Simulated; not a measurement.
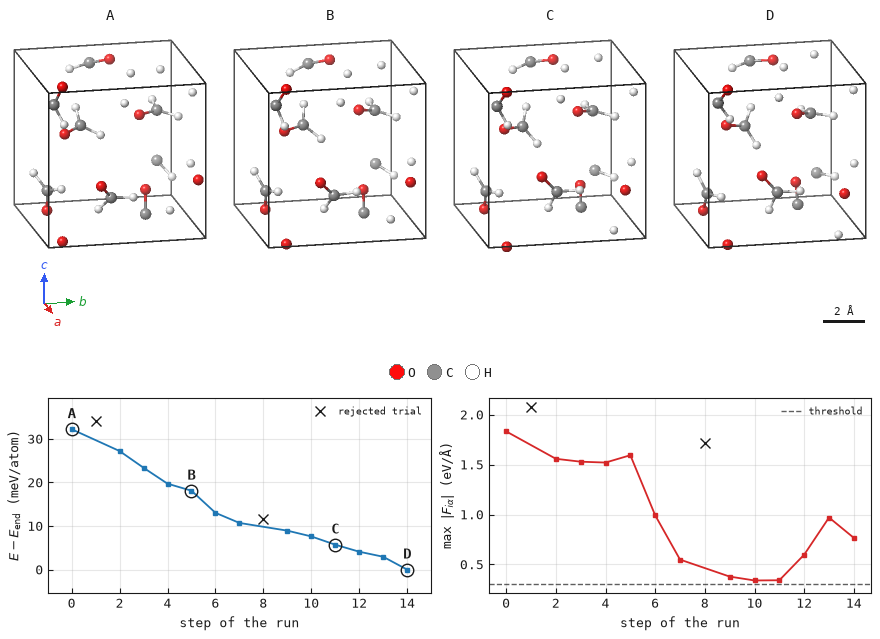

Frames of a relaxation of an amorphous cell of composition H$_{2}$CO, marked on the history of the run. A ball-and-stick model of the cell of the calculation, seen slightly off an axis.

The cell holds 8 H2CO. The run prepares the start of a later molecular dynamics calculation, from a guessed geometry.

The calculation used DFT LDA, scalar-relativistic, plane waves, PAW. Set-up: plane-wave cutoff 420 eV; k-point mesh 1 × 1 × 1; occupations fermi dirac; smearing width 0.02 eV; no spin polarisation; atoms relaxed in a fixed cell; force threshold 0.3 eV/Å; at most 15 steps.

Question: What happens along the run?

Answer: The relaxation stopped without meeting its thresholds, so the last structure isn't shown to be converged. It used up its limit of 15 steps. Over 12 accepted moves (14 points after the start) the energy falls by 32.2 meV per atom. The largest force component goes from 1.8 to 0.77 eV/Å. The line search rejected the trial steps at points 1, 8 of the run, counted from 0. An H atom moves most: 1.29 Å roughly along [0 1 −3]. By element the largest moves are H 1.29 Å, O 1.27 Å, C 1.15 Å. The lattice vectors keep their values. Some distances before and after: C–H 1.104 → 1.130 Å, C–O 1.220 → 1.211 Å. From step 0 to 5: an H atom moves most (0.46 Å), energy −14.1 meV per atom. From step 5 to 11: O and H atoms move most (0.61 Å), energy −12.4 meV per atom. From step 11 to 14: an H atom moves most (0.46 Å), energy −5.7 meV per atom.

```csv
step,"E − E(0), meV/atom","largest force component, eV/Å",note
0,0.00,1.8328,
1,1.78,2.0807,rejected
2,-5.01,1.5584,
3,-8.85,1.5293,
4,-12.50,1.5206,
5,-14.12,1.5942,
6,-19.18,0.9924,
7,-21.51,0.5489,
8,-20.70,1.7136,rejected
9,-23.28,0.3786,
10,-24.60,0.3397,
11,-26.50,0.3419,
12,-28.11,0.5984,
13,-29.27,0.9702,
14,-32.22,0.7661,
```

Limits of the set-up: the program's low-accuracy preset was used; the periodic images lie only 7.9 Å apart, so the values are limited by the cell's size.

The LDA relaxation behind this (32 atoms in its input) lasted 40 s of wall time on one thread of Arm Neoverse V2, with a peak memory of 0.4 GiB. The command was `dft run input.yaml --threads 1 --pin off --max-ram 3072MiB --backend cpu --events-out ev --progress --plain --runs-dir out`. The host was shared, and the program was a development build.
